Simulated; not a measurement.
**linear Ni chain: how converged is the conductance?**

Wanted: the settings that a converged conductance needs.

Program: an electronic-structure code. Level of theory: DFT PBE, plane waves, PAW; relaxation of a chain's period, in the first sound run; inputs show where later runs differ. Results are calculated unless marked as measured.

### 1. Starting point

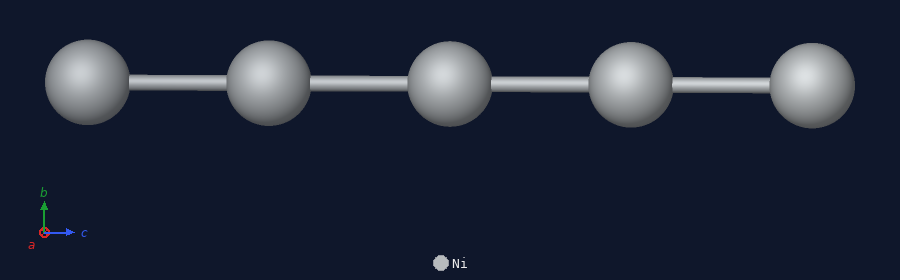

Start, viewed from the side, with the c axis across the page; nickel light grey. 1×1×4 cells are drawn. Some periodic images of atoms are drawn too.

The cell holds 1 atom: 1 Ni. Cell: a = 7.500 Å, b = 7.500 Å, c = 2.306 Å, α = 90.0°, β = 90.0°, γ = 90.0°. Vacuum lies along a and b. The structure's axis is c.

### 2. Relaxing the period

Band widths follow the bond lengths, so the chain is relaxed first. The atoms and the third cell vector are free; the box across stays fixed as vacuum. Moments are seeded so that a magnetic state can form if it lies lower. A Fermi-Dirac smearing is set since the result may be a metal. The pressure printed is a third of the stress's trace over the whole box, vacuum included; only the stress along the axis is relaxed.

Input file input.yaml:

```yaml
crystal:
  lattice:
    - [7.5, 0.0, 0.0]
    - [0.0, 7.5, 0.0]
    - [0.0, 0.0, 2.3064]
  atoms:
    - { symbol: Ni, position: [0.5, 0.5, 0.0], spin: 1.0 }
magnetization:
  spin_polarized: true
kpoints:
  mp_grid: { grid: [1, 1, 35] }
scf:
  occupations: { method: fermi_dirac, width: 0.05 }
hamiltonian:
  xc: pbe
relax:
  cell: { fix: [a, b, alpha, beta, gamma] }
  max_steps: 60
```

Launch:

```console
> dft run input.yaml --threads 4 --pin off --max-ram 8192MiB --backend cpu --events-out ev --progress --plain --runs-dir out
```

Numbers of over 12 decimals in the logs are rounded to 6 here.

The program printed:

```text
Engine: dft, x86_64-unknown-linux-gnu
Pseudopotentials: kind: paw
Pseudopotential: Ni, paw, valence charge 18, recommended cutoff 420 eV (normal), Ni.paw
Functional definition: PBE
  parameter kappa = 0.804
  parameter beta = 0.066725
  exchange = pbe_x(kappa = kappa, mu = beta*pi^2/3)
  correlation = pbe_c(beta = beta)
Crystal: 1 atoms, lattice volume = 129.735 Å³
Basis set: ecut = 420 eV, 2527 PW (Γ), exchange–correlation on 108×108×32 points (8 copies of the dense FFT grid, shifted against one another)
Bands: 14, of which v1, the nominal top of the filled ones, is band 9 counted from 1 (8 counted from 0)
Symmetry: 16 space group operations
Space group: P4/mmm (ITA 123), of the structure as read, at distance tolerance 5.1e-5 Å
Magnetic group: BNS 123.339 (UNI 999), of the structure as read, at distance tolerance 5.1e-5 Å
k-points: 18 of 35
Non-local potential: Ni, projectors of the file, l = 0: 3, l = 1: 2, l = 2: 3, l = 3: 1
PAW form: soft (Blöchl's): semilocal exchange-correlation on the pseudo side does not see the compensation charge
PAW one-centre angular grid: Ni, 590 points (default); XC on 64 Gauss nodes
Initial density: superposition of atomic densities (neutral atoms: chi_scale 0, normalization atom)
Starting moments: Σ|m| = 1 μB on 1 of 1 site
Initial wavefunctions: pseudopotential atomic-orbital guess
Functional: x = pbe(κ = 0.804, μ = 0.219515), c = pbe(β = 0.066725)
SCF iter   1: F=—  HF=-5835.688372 eV  |F-HF|=—  |Δ(HF+E_count)|=         —  Δρ=3.26e-2 (↑3.26e-2 ↓1.11e-2)  dr2=1.77e0  dr2_m=1.90e-1  M=1.238 μB ∫|m|=1.242 μB  β_m=0.30  ethr=3.10e-3  ⟨swp⟩=5.3  Hψ=2947  notcnv=0
Mixer restart at iter 1: flushing history
preconditioner: auto → LDOS  [metal: Δε(μ)=0.020 eV  Ē_g=6.635 eV  σ=0.050 eV  W_gap=0.10  n_scr=20 (ndim 8)  ℏωp=10.3 eV  f_vac=0.709  D(μ)=5.74/eV (n_scr^D=38)]
spin=Collinear: LDOS preconditioning applied to the charge; magnetization (m = ρ↑ − ρ↓) channel mixes plain (no charge-response kernel on spin).
SCF iter   2: F=—  HF=-5836.140544 eV  |F-HF|=—  |Δ(HF+E_count)|=   4.52e-1  Δρ=1.87e-2 (↑1.87e-2 ↓7.13e-3)  dr2=4.54e-1  dr2_m=1.37e-1  M=1.289 μB ∫|m|=1.296 μB  β_m=0.49  ethr=3.10e-3  ⟨swp⟩=2.3  Hψ=1143  notcnv=0  defer=8
SCF iter   3: F=—  HF=-5836.739192 eV  |F-HF|=—  |Δ(HF+E_count)|=   5.99e-1  Δρ=4.94e-3 (↑4.94e-3 ↓4.02e-3)  dr2=8.00e-2  dr2_m=4.51e-3  M=1.225 μB ∫|m|=1.256 μB  β_m=0.57  ethr=2.52e-3  ⟨swp⟩=2.9  Hψ=955  notcnv=0  defer=8
SCF iter   4: F=—  HF=-5836.880120 eV  |F-HF|=—  |Δ(HF+E_count)|=         —  Δρ=3.13e-3 (↑1.47e-3 ↓3.13e-3)  dr2=3.61e-3  dr2_m=5.74e-3  M=1.199 μB ∫|m|=1.233 μB  β_m=0.57  ethr=4.44e-4  ⟨swp⟩=2.7  Hψ=1026  notcnv=0  defer=8
Mixer restart at iter 4: flushing history
SCF iter   5: F=—  HF=-5836.892268 eV  |F-HF|=—  |Δ(HF+E_count)|=   1.21e-2  Δρ=1.80e-3 (↑1.15e-3 ↓1.80e-3)  dr2=7.09e-4  dr2_m=2.21e-3  M=1.196 μB ∫|m|=1.228 μB  β_m=0.79  ethr=2.01e-5  ⟨swp⟩=2.0  Hψ=947  notcnv=0  defer=8
SCF iter   6: F=—  HF=-5836.898437 eV  |F-HF|=—  |Δ(HF+E_count)|=   6.17e-3  Δρ=1.75e-3 (↑3.81e-4 ↓1.75e-3)  dr2=2.27e-3  dr2_m=7.51e-4  M=1.180 μB ∫|m|=1.210 μB  β_m=0.83  ethr=3.94e-6  ⟨swp⟩=2.0  Hψ=1027  notcnv=0  defer=10
SCF iter   7: F=—  HF=-5836.898624 eV  |F-HF|=—  |Δ(HF+E_count)|=   1.86e-4  Δρ=1.35e-3 (↑7.71e-5 ↓1.35e-3)  dr2=2.94e-4  dr2_m=5.58e-4  M=1.183 μB ∫|m|=1.212 μB  β_m=0.68  ethr=3.94e-6  ⟨swp⟩=2.1  Hψ=945  notcnv=0  defer=10
SCF iter   8: F=-5836.903317 eV  HF=-5836.901742 eV  |F-HF|=1.58e-3  |Δ(HF+E_count)|=   3.12e-3  Δρ=2.24e-3 (↑1.26e-4 ↓2.24e-3)  dr2=7.57e-4  dr2_m=1.55e-3  M=1.185 μB ∫|m|=1.214 μB  β_m=0.35  ethr=1.63e-6  ⟨swp⟩=2.0  Hψ=934  notcnv=0  defer=10
SCF iter   9: F=-5836.906213 eV  HF=-5836.905033 eV  |F-HF|=1.18e-3  |Δ(HF+E_count)|=   3.29e-3  Δρ=1.93e-3 (↑6.21e-5 ↓1.93e-3)  dr2=5.96e-4  dr2_m=1.16e-3  M=1.187 μB ∫|m|=1.218 μB  β_m=0.96  ethr=1.63e-6  ⟨swp⟩=2.0  Hψ=900  notcnv=0  defer=10
SCF iter  10: F=-5836.899981 eV  HF=-5836.899146 eV  |F-HF|=8.35e-4  |Δ(HF+E_count)|=   5.89e-3  Δρ=1.64e-3 (↑8.97e-5 ↓1.64e-3)  dr2=4.29e-4  dr2_m=8.05e-4  M=1.184 μB ∫|m|=1.213 μB  β_m=0.96  ethr=1.63e-6  ⟨swp⟩=2.0  Hψ=1078  notcnv=0  defer=10  recentre
SCF iter  11: F=-5836.907559 eV  HF=-5836.907537 eV  |F-HF|=2.13e-5  |Δ(HF+E_count)|=   8.39e-3  Δρ=3.52e-4 (↑3.79e-5 ↓3.52e-4)  dr2=3.39e-5  dr2_m=3.59e-5  M=1.192 μB ∫|m|=1.225 μB  β_m=0.97  ethr=1.63e-6  ⟨swp⟩=2.4  Hψ=1048  notcnv=0  defer=10
SCF iter  12: F=-5836.907084 eV  HF=-5836.906352 eV  |F-HF|=7.32e-4  |Δ(HF+E_count)|=   1.19e-3  Δρ=1.56e-3 (↑9.65e-6 ↓1.56e-3)  dr2=3.76e-4  dr2_m=7.25e-4  M=1.189 μB ∫|m|=1.221 μB  β_m=0.97  ethr=1.88e-7  ⟨swp⟩=2.5  Hψ=1219  notcnv=0  defer=10  recentre
SCF iter  13: F=-5836.905409 eV  HF=-5836.899147 eV  |F-HF|=6.26e-3  |Δ(HF+E_count)|=   7.20e-3  Δρ=4.53e-3 (↑4.09e-5 ↓4.53e-3)  dr2=3.18e-3  dr2_m=6.15e-3  M=1.196 μB ∫|m|=1.233 μB  β_m=0.97  ethr=1.88e-7  ⟨swp⟩=3.1  Hψ=1264  notcnv=0  defer=10  recentre
SCF iter  14: F=-5836.907573 eV  HF=-5836.907566 eV  |F-HF|=6.85e-6  |Δ(HF+E_count)|=   8.42e-3  Δρ=1.98e-4 (↑6.12e-6 ↓1.98e-4)  dr2=5.98e-6  dr2_m=1.19e-5  M=1.191 μB ∫|m|=1.224 μB  β_m=0.76  ethr=1.88e-7  ⟨swp⟩=3.0  Hψ=1457  notcnv=0  defer=10
SCF iter  15: F=-5836.907576 eV  HF=-5836.907575 eV  |F-HF|=9.77e-7  |Δ(HF+E_count)|=   8.82e-6  Δρ=5.81e-5 (↑1.71e-6 ↓5.81e-5)  dr2=6.04e-7  dr2_m=1.03e-6  M=1.192 μB ∫|m|=1.224 μB  β_m=0.87  ethr=3.32e-8  ⟨swp⟩=2.7  Hψ=831  notcnv=0  defer=10
SCF iter  16: F=-5836.907576 eV  HF=-5836.907576 eV  |F-HF|=1.38e-7  |Δ(HF+E_count)|=   9.59e-7  Δρ=2.28e-5 (↑1.29e-6 ↓2.28e-5)  dr2=9.28e-8  dr2_m=1.53e-7  M=1.192 μB ∫|m|=1.224 μB  β_m=0.94  ethr=3.36e-9  ⟨swp⟩=1.9  Hψ=555  notcnv=0  defer=10
SCF iter  17: F=-5836.907576 eV  HF=-5836.907576 eV  |F-HF|=1.63e-8  |Δ(HF+E_count)|=   1.89e-7  Δρ=7.66e-6 (↑8.14e-7 ↓7.66e-6)  dr2=1.13e-8  dr2_m=1.74e-8  M=1.192 μB ∫|m|=1.224 μB  β_m=0.74  ethr=5.15e-10  ⟨swp⟩=2.8  Hψ=849  notcnv=0  defer=10
SCF iter  18: F=-5836.907576 eV  HF=-5836.907576 eV  |F-HF|=2.40e-9  |Δ(HF+E_count)|=   3.04e-8  Δρ=4.84e-6 (↑3.30e-7 ↓4.84e-6)  dr2=5.23e-9  dr2_m=7.29e-9  M=1.192 μB ∫|m|=1.224 μB  ethr=6.29e-11  ⟨swp⟩=1.7  Hψ=1616  notcnv=0
at 2 of the mixer's solves, the last at iteration 8, it left a direction of its history that read negative out of its fit and stepped the other way along it
SCF 1 converged in 18 iterations: F = -5836.907576 eV  dr2 = 5.23e-9
  greatest PAW one-centre occupation: 1.002 electrons in one spin orbital (limit 2), on the Ni atom at site 0 (counted from 0), in its partial waves of l = 1
[...]
SCF iter   6: F=—  HF=-5836.955575 eV  |F-HF|=—  |Δ(HF+E_count)|=   1.53e-5  Δρ=1.22e-4 (↑4.17e-5 ↓1.22e-4)  dr2=1.73e-5  dr2_m=2.67e-6  M=1.141 μB ∫|m|=1.182 μB  β_m=0.80  ethr=7.06e-8  ⟨swp⟩=2.1  Hψ=649  notcnv=0
SCF iter   7: F=—  HF=-5836.955578 eV  |F-HF|=—  |Δ(HF+E_count)|=   2.39e-6  Δρ=3.24e-5 (↑1.02e-5 ↓3.24e-5)  dr2=9.96e-7  dr2_m=2.20e-7  M=1.140 μB ∫|m|=1.182 μB  β_m=0.80  ethr=7.06e-8  ⟨swp⟩=2.1  Hψ=690  notcnv=0
SCF iter   8: F=—  HF=-5836.955578 eV  |F-HF|=—  |Δ(HF+E_count)|=   2.48e-7  Δρ=4.76e-6 (↑2.41e-6 ↓4.76e-6)  dr2=8.15e-9  dr2_m=8.56e-9  M=1.140 μB ∫|m|=1.182 μB  β_m=0.90  ethr=5.53e-9  ⟨swp⟩=2.9  Hψ=983  notcnv=0
SCF iter   9: F=-5836.955578 eV  HF=-5836.955578 eV  |F-HF|=9.85e-10  |Δ(HF+E_count)|=   9.88e-9  Δρ=1.31e-6 (↑3.61e-7 ↓1.31e-6)  dr2=1.59e-9  dr2_m=5.34e-10  M=1.140 μB ∫|m|=1.182 μB  ethr=4.53e-11  ⟨swp⟩=2.7  Hψ=1896  notcnv=0
SCF 3 converged in 9 iterations: F = -5836.955578 eV  dr2 = 1.59e-9
relax step   3: F+E_penalty+E_count = -5836.95557789 eV  Δ(F+E_penalty+E_count) = -2.090e-2 eV  max|allowed force component| = 0.000e0 eV/Å  Δτ_max = 0.0000 Å  P = +0.158 GPa  Ω = 120.984 Å³  energy of the carried Pulay correction = +4.844e-4 eV  fix = [a, b, alpha, beta, gamma]  reactions: a -0.119, b -0.119 GPa  (9 SCF iters, dr2 threshold 1.00e-7 eV, accepted)
[...]
relax step   4: F+E_penalty+E_count = -5836.95913545 eV  Δ(F+E_penalty+E_count) = -3.558e-3 eV  max|allowed force component| = 0.000e0 eV/Å  Δτ_max = 0.0000 Å  P = -0.072 GPa  Ω = 122.615 Å³  energy of the carried Pulay correction = +3.928e-4 eV  fix = [a, b, alpha, beta, gamma]  reactions: a -0.119, b -0.119 GPa  (8 SCF iters, dr2 threshold 1.00e-7 eV, accepted)
Basis set: ecut = 420 eV, 2431 PW (Γ), exchange–correlation on 108×108×30 points (8 copies of the dense FFT grid, shifted against one another)
Initial wavefunctions: pseudopotential atomic-orbital guess (no wavefunctions were taken with the density)
iter 1 solved again at ethr=1.67e-7 eV; its pass at ethr=3.10e-3 eV (dr2=3.01e-5 eV) is discarded
SCF iter   1: F=—  HF=-5836.958609 eV  |F-HF|=—  |Δ(HF+E_count)|=         —  Δρ=1.02e-4 (↑3.48e-5 ↓1.02e-4)  dr2=1.23e-5  dr2_m=1.92e-6  M=1.158 μB ∫|m|=1.195 μB  β_m=0.65  ethr=1.67e-7  ⟨swp⟩=3.0  Hψ=4265  notcnv=0
preconditioner: auto → LDOS  [metal: Δε(μ)=0.048 eV  Ē_g=6.867 eV  σ=0.050 eV  W_gap=0.24  n_scr=8 (ndim 8)  ℏωp=10.6 eV  f_vac=0.740  D(μ)=2.55/eV (n_scr^D=20)]
spin=Collinear: LDOS preconditioning applied to the charge; magnetization (m = ρ↑ − ρ↓) channel mixes plain (no charge-response kernel on spin).
SCF iter   2: F=—  HF=-5836.958607 eV  |F-HF|=—  |Δ(HF+E_count)|=   2.34e-6  Δρ=5.09e-5 (↑5.09e-5 ↓4.53e-5)  dr2=8.20e-6  dr2_m=1.61e-8  M=1.157 μB ∫|m|=1.194 μB  β_m=0.57  ethr=6.83e-8  ⟨swp⟩=2.1  Hψ=806  notcnv=0
SCF iter   3: F=—  HF=-5836.958605 eV  |F-HF|=—  |Δ(HF+E_count)|=   2.05e-6  Δρ=3.28e-5 (↑1.74e-5 ↓3.28e-5)  dr2=5.34e-7  dr2_m=5.36e-7  M=1.157 μB ∫|m|=1.194 μB  β_m=0.57  ethr=4.55e-8  ⟨swp⟩=2.3  Hψ=656  notcnv=0
SCF iter   4: F=—  HF=-5836.958606 eV  |F-HF|=—  |Δ(HF+E_count)|=   7.76e-7  Δρ=2.31e-5 (↑2.31e-5 ↓7.49e-6)  dr2=7.65e-7  dr2_m=1.06e-7  M=1.157 μB ∫|m|=1.194 μB  β_m=0.60  ethr=2.96e-9  ⟨swp⟩=2.0  Hψ=899  notcnv=0
SCF iter   5: F=—  HF=-5836.958606 eV  |F-HF|=—  |Δ(HF+E_count)|=   5.07e-7  Δρ=1.19e-5 (↑1.19e-5 ↓4.55e-6)  dr2=2.09e-7  dr2_m=3.01e-8  M=1.157 μB ∫|m|=1.194 μB  β_m=0.80  ethr=2.96e-9  ⟨swp⟩=1.7  Hψ=584  notcnv=0
SCF iter   6: F=—  HF=-5836.958606 eV  |F-HF|=—  |Δ(HF+E_count)|=   1.39e-8  Δρ=3.72e-6 (↑3.72e-6 ↓1.45e-6)  dr2=2.28e-8  dr2_m=2.17e-9  M=1.157 μB ∫|m|=1.194 μB  β_m=0.59  ethr=1.16e-9  ⟨swp⟩=1.6  Hψ=547  notcnv=0
SCF iter   7: F=—  HF=-5836.958606 eV  |F-HF|=—  |Δ(HF+E_count)|=   2.01e-8  Δρ=5.20e-7 (↑3.41e-7 ↓5.20e-7)  dr2=4.09e-10  dr2_m=6.31e-11  M=1.157 μB ∫|m|=1.194 μB  β_m=0.79  ethr=1.27e-10  ⟨swp⟩=2.1  Hψ=625  notcnv=0
SCF iter   8: F=—  HF=-5836.958606 eV  |F-HF|=—  |Δ(HF+E_count)|=   1.61e-8  Δρ=2.01e-7 (↑2.01e-7 ↓1.52e-7)  dr2=5.46e-11  dr2_m=1.16e-11  M=1.157 μB ∫|m|=1.194 μB  β_m=0.72  ethr=2.27e-12  ⟨swp⟩=2.1  Hψ=701  notcnv=0
SCF iter   9: F=—  HF=-5836.958606 eV  |F-HF|=—  |Δ(HF+E_count)|=  6.37e-12  Δρ=9.04e-8 (↑2.66e-8 ↓9.04e-8)  dr2=1.76e-12  dr2_m=3.00e-12  M=1.157 μB ∫|m|=1.194 μB  β_m=0.86  ethr=1.00e-12  ⟨swp⟩=1.6  Hψ=525  notcnv=0
SCF iter  10: F=—  HF=-5836.958606 eV  |F-HF|=—  |Δ(HF+E_count)|=  1.36e-11  Δρ=4.49e-8 (↑1.76e-8 ↓4.49e-8)  dr2=3.55e-13  dr2_m=8.73e-13  M=1.157 μB ∫|m|=1.194 μB  β_m=0.93  ethr=1.00e-12  ⟨swp⟩=1.2  Hψ=512  notcnv=0
SCF iter  11: F=-5836.958606 eV  HF=-5836.958606 eV  |F-HF|=3.64e-12  |Δ(HF+E_count)|=  3.64e-12  Δρ=6.88e-8 (↑1.15e-8 ↓6.88e-8)  dr2=3.12e-12  dr2_m=1.40e-12  M=1.157 μB ∫|m|=1.194 μB  ethr=1.00e-12  ⟨swp⟩=3.6  Hψ=1837  notcnv=0
SCF 5 converged in 11 iterations: F = -5836.958606 eV  dr2 = 3.12e-12
relax step   5: F+E_penalty+E_count = -5836.95860603 eV  Δ(F+E_penalty+E_count) = +5.294e-4 eV  max|allowed force component| = 0.000e0 eV/Å  Δτ_max = 0.0000 Å  P = -0.070 GPa  Ω = 122.615 Å³  fix = [a, b, alpha, beta, gamma]  reactions: a -0.117, b -0.117 GPa  stress off target by 2.52e-2 GPa on what of the cell is left free  SCF on the basis re-selected at this cell (its energy is not comparable with the rows above)  (11 SCF iters)
basis re-selected at this cell: Δ(F+E_penalty+E_count) = +5.294e-4 eV, ΔP = +0.002 GPa vs the last step (what re-selecting the basis moved, of the pressure what is left beyond the Pulay correction that the steps carried, after the strain that the cell walked since its last selection, with what the two solves' SCF thresholds leave and, on support functions, any second-order correction that the steps lacked; it is no measure of the basis error at this ecutwfc). The dense FFT grid was sized anew with the basis: this SCF ran on 54×54×15 points, the steps before it on 54×54×16, so part of this shift can come from that change (see relax.cell in the input reference). [rest of the remark cut]
SCF converged after 11 iterations
Magnetization: 1.1566 μB (9.5783 up, 8.4217 down)
Absolute magnetization: 1.1937 μB (∫|ρ↑−ρ↓|, with the PAW one-centre terms)
Spin contamination: 0.0077 ħ² per cell (⟨S²⟩ above its minimum at these occupations)
Per-site moments (μB) at R_I (Å): [(1.111398, 0.899180)]
Free energy (F): -5836.958606 eV
Harris-Foulkes:  -5836.958606 eV  (|F-HF|=3.64e-12)
Internal energy: -5836.936977 eV  (E = F + TS)
E sigma→0 (E₀):  -5836.947791 eV
Entropy (-TS):   -0.021629 eV (-21.629 meV/atom)
Fermi energy:    -2.877176 eV
--- Per-component energies (eV) ---
  E_band       = -649.893675
  E_kinetic    = 280.133497
  E_local      = -8338.552871  (includes V_loc(G=0)·N_el)
  E_nonlocal   = 644.447635
  E_hartree    = 3702.676033
  E_xc         = -80.639742
  E_vxc        = -103.546105  (∫ρ·V_xc dr)
  E_paw        = -1636.616110  (= ΣΔE_a)
  E_vpaw       = -537.728603  (= ΣTr[D̂ρ^β])
  E_aug_tail   = 0.000532  (compensation charges beyond the density's cutoff)
  E_ewald      = -408.385951
  E_smearing   = -0.021629  (= −TS)
  E_closure    = -0.000000  (closes the sum)
  Σ components = -5836.958606   (vs F -5836.958606, Δ=0.00e0)
--- Forces (eV/Å), atoms counted from 1 ---
  atom   1  Ni     0.00000000     0.00000000     0.00000000
  max |Σ_I F_I| component: 2.27e-28 eV/Å
--- Stress (GPa, compression-positive) ---
       -0.117445       0.000000       0.000000
        0.000000      -0.117445       0.000000
        0.000000       0.000000       0.025202
  P = ⅓ Tr σ = -0.0699 GPa (-0.699 kbar)
--- Relaxed structure (4 steps of the walk, 4 accepted, 1 SCFs on fresh bases) ---
  F+E_penalty+E_count = -5836.95860603 eV   max|allowed force component| = 0.000e0 eV/Å   (the final SCF, on the basis selected at the relaxed cell)
  cell:  # Å, volume = 122.6154 Å³
    - [7.5, 0.0, 0.0]
    - [0.0, 7.5, 0.0]
    - [0.0, 0.0, 2.179829]
  atoms:
    - { symbol: Ni, position: [0.5, 0.5, 0.0] }
```

Wall time 2.6 s (4 threads of AMD EPYC 9R45 (Zen 5), shared host); peak memory 0.48 GiB.

Relaxation path:

```
step  energy less that of the first step (eV)  largest force component (eV/Å)  pressure (GPa)  volume (Å³)
   1                                   0.0000                          0.0000           -0.78       129.73
   2                                  -0.0271                          0.0000           -0.60       127.39
   3                                  -0.0480                          0.0000            0.16       120.98
   4                                  -0.0516                          0.0000           -0.07       122.62
  5*                                  -0.0510                          0.0000           -0.07       122.62
```

Relaxation steps marked * repeat the geometry before them on a plane-wave basis chosen anew for their cell, so energy and pressure can jump there.

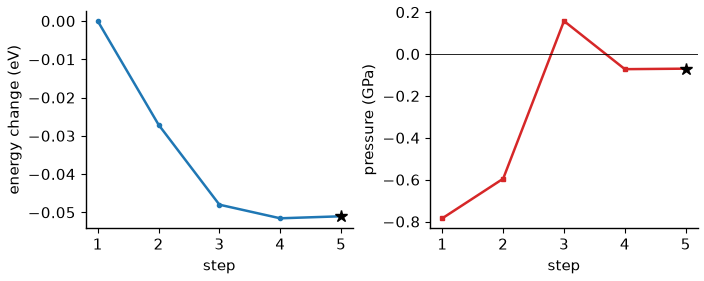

Energy and pressure along the relaxation. Stars mark steps on a basis chosen anew.

```
cell as run  before  after  change
      c (Å)   2.306  2.180  -5.5 %
```

Final coordinates:

```xyz
1
Lattice="7.5000 0.0000 0.0000 0.0000 7.5000 0.0000 0.0000 0.0000 2.1798" Properties=species:S:1:pos:R:3
Ni    3.7500    3.7500    0.0000
```

This step gave:

| Property | Result |
| --- | --- |
| energy at zero smearing | -5836.9478 eV |
| total moment | 1.157 μB |
| absolute moment | 1.194 μB |
| cell length along the wire | 2.180 Å |

Site moment by atom:

```
atom  site moment (μB)
 Ni1              1.11
```

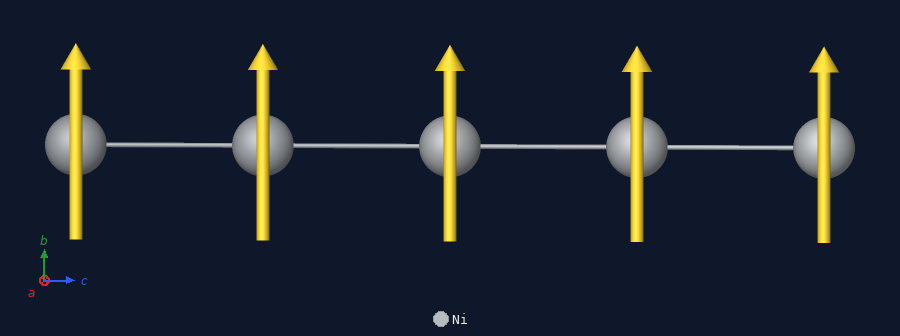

Site moment as arrows, the longest 1.11 μB. Up and down stand for the sign. Arrows give size and sign along the axis of quantisation, drawn up and down the page. 1×1×4 cells are drawn. Some periodic images of atoms are drawn too.

The cell's length comes to 2.180 Å with an absolute moment of 1.19 μB a cell.

[end of part 1 of 4]

[Logs are printed without paths, hosts, clocks, repeated set-up lines and the standing remarks that a program may print on its own settings, such as how far it seeks lower states.]

[Hosts, paths, dates, database ids (printed as entryN), source tags and the programs' standing remarks are cut or masked in the printed files.]
